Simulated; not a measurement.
System: S on a slab of content LaS.

The given structure:
```
CELL_PARAMETERS angstrom
4.15940 0.00000 0.00000
0.00000 4.15940 0.00000
0.00000 0.00000 22.88230
ATOMIC_POSITIONS crystal
La 0.00000 0.00000 0.37147
S 0.50000 0.50000 0.37147
La 0.50000 0.50000 0.49942
S 0.00000 0.00000 0.49440
La 0.00000 0.00000 0.61733
S 0.50000 0.50000 0.63202
```

Input of one of the runs behind the figure:
```
crystal:
  lattice:
    - [4.1594163298, 0.0, 0.0]
    - [0.0, 4.1594163298, 0.0]
    - [0.0, 0.0, 24.8823029851]
  atoms:
    - { symbol: La, position: [0.0, 0.0, 0.3416082509] }
    - { symbol: S, position: [0.5, 0.5, 0.3416082509] }
    - { symbol: La, position: [0.5, 0.5, 0.4592817229] }
    - { symbol: S, position: [0.0, 0.0, 0.4546583834] }
    - { symbol: La, position: [0.0, 0.0, 0.5677077329] }
    - { symbol: S, position: [0.5, 0.5, 0.5812147569] }
    - { symbol: S, position: [0.5, 1.0, 0.6615931688] }
basis:
  ecutwfc: 420
kpoints:
  mp_grid: { grid: [7, 7, 1] }
hamiltonian:
  xc: pbe
scf:
  occupations: { method: gaussian, width: 0.1 }
output:
  forces: true
  eigenvalues: true
relax:
  adjacent_minimum: "off"
  f_tol: 0.02
  max_steps: 25
  constraints: [{ sites: [0, 1, 2, 3, 4, 5] }, { site: 6, fix: xy }]
efield:
  axis: 3
  dipole_correction: true
  ramp_width: 0.04
```

Launched with:
```bash
dft run input.yaml --threads 2 --pin off --max-ram 5632MiB --backend cpu --events-out ev --progress --plain --runs-dir out
```

How it was computed, with an electronic-structure code: energy and height of an adatom over a grid of places on the top face of the given rigid slab, only its height relaxed, places count in fractions of the surface's own cell from its highest atom, energies count from the lowest place, plane waves with PAW datasets, Γ-centred k mesh. Level: PBE, no spin polarisation.

| setting | value |
| --- | --- |
| wave cutoff | 420 eV |
| k mesh | 7×7×1 |
| occupations | Gaussian |
| smearing width | 0.1 eV |
| boundary | dipole corrected |
| surface cell | (1, 1) |

Predict the energy of the adatom over the surface cell, seen from above.

The lowest grid place is (0, 0.25) in fractions of the surface cell, with the adatom 1.78 Å high, and (0, 0.75) is as low within 0.02 eV, and (0.25, 0) is as low within 0.02 eV; the highest is (0.5, 0.5), 0.78 eV above it, at a height of 2.33 Å. On top of the highest surface atom it lies 0.71 eV above the lowest place. The adsorption energy at the lowest place is −2.59 eV, counted from the clean slab and the free adsorbate.

Energy above the lowest place (eV); rows: first fraction, columns: second fraction:
```csv
,0,0.25,0.5,0.75
0,0.71,0.00,0.22,0.00
0.25,0.00,0.26,0.72,0.26
0.5,0.22,0.72,0.78,0.72
0.75,0.00,0.26,0.72,0.26
```

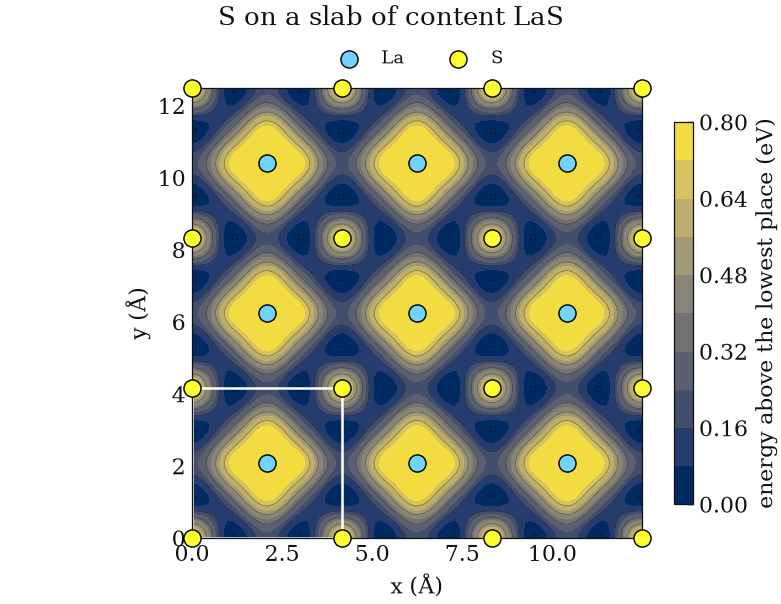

The map is interpolated from a 4×4 grid and repeated; circles mark the atoms within 1 Å of the top, the white lines the surface cell, whose origin is the highest atom.

Note: f shell without a Hubbard U; no spin polarisation, a magnetic state may lie lower; no spin-orbit coupling, which matters for these elements; xc potential rough in thin density.

Cost: 7 timed runs behind this (PBE relaxation; inputs of 6 to 7 atoms) needed 41 s to 2.3 min of wall time each (median 86 s), on 2 threads of Arm Neoverse V1. The hosts were shared with other jobs. The program was a development build.
